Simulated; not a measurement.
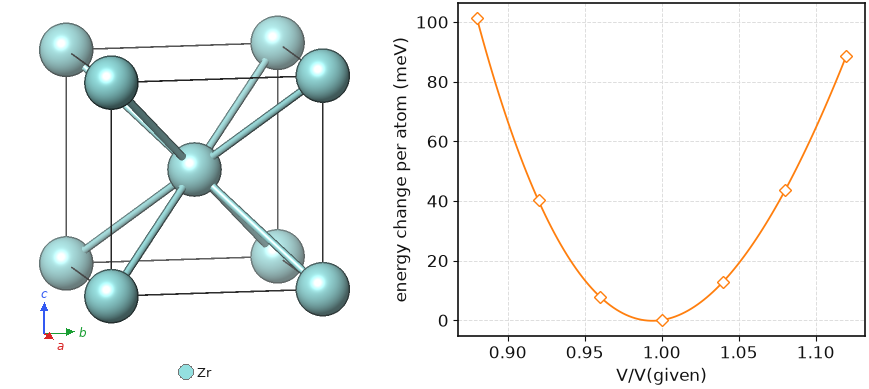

The plot gives the computed energy change per atom against V/V(given) for Zr, space group Im-3m (No. 229). The conventional cell is drawn beside the plot.

Structure:
```yaml
crystal:
  lattice:
    - [-1.74381, 1.74381, 1.74381]
    - [1.74381, -1.74381, 1.74381]
    - [1.74381, 1.74381, -1.74381]
  atoms:
    - { symbol: Zr, position: [0.00000, 0.00000, 0.00000] }
```

Computed with an electronic-structure code: plane-wave DFT, scalar-relativistic PAW made under PBE with cores redone for the functional, no dispersion; the given relaxed cell is scaled uniformly, energy at zero smearing counts from the unscaled cell, pressure at the given Fermi-Dirac smearing is positive in compression. Level: LDA, no spin polarisation.

| setting | value |
| --- | --- |
| wave cutoff | 420 eV |
| smearing width | 0.1 eV |
| k mesh | 21×21×21 |

V(given) is 21.21 Å³/atom.

From this curve and the settings, what does the calculation give for the pressure at the same points?

The pressure falls from 14.96 GPa at V/V(given) 0.88 to −9.39 GPa at 1.12, and changes sign near 1.00.

```csv
V/V(given),pressure (GPa)
0.88,14.96
0.92,9.05
0.96,4.04
1.00,-0.21
1.04,-3.80
1.08,-6.83
1.12,-9.39
```

Run times: 7 timed runs behind this took 2 to 3.5 s of wall time each (median 2.9 s), on 2 threads (processor not recorded). The program was a development build.
